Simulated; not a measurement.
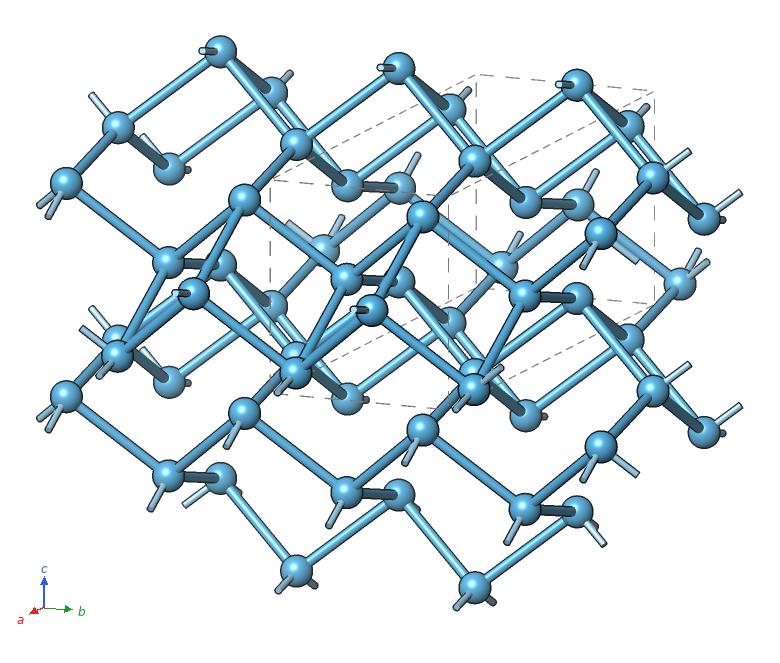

The picture shows a finite piece of the underlying net of a crystal structure, nodes on the atoms' positions. Nodes are coloured by topological kind. Edges to nodes outside the piece are drawn as stubs.

Question: What net is this?

Answer: A uninodal 4-connected, three-periodic net.

Question: Give point symbol and coordination sequence.

Answer: 4^2.6^3.8, sequence 4, 10, 21, 36.

Where the net comes from. System InSe (space group Pnma, No. 62); source of the atomic positions: the geometry relaxed (final pressure about 1.3 GPa) with DFT, PAW plane waves, pbe; the starting structure was generated, so it need not be a known form of this composition. Bonds are taken as In–Se below 3.4 Å; no other contact counts. The graph is simplified in the usual way: terminal and isolated atoms are pruned, two-connected atoms become edges. In and Se are 4-connected nodes.

The run behind this (8 atoms in its input) needed 5.5 min of wall time on 2 threads of Arm Neoverse N1, with a peak memory of 0.72 GiB. The host was shared, so the time is rough. The program was a development build.
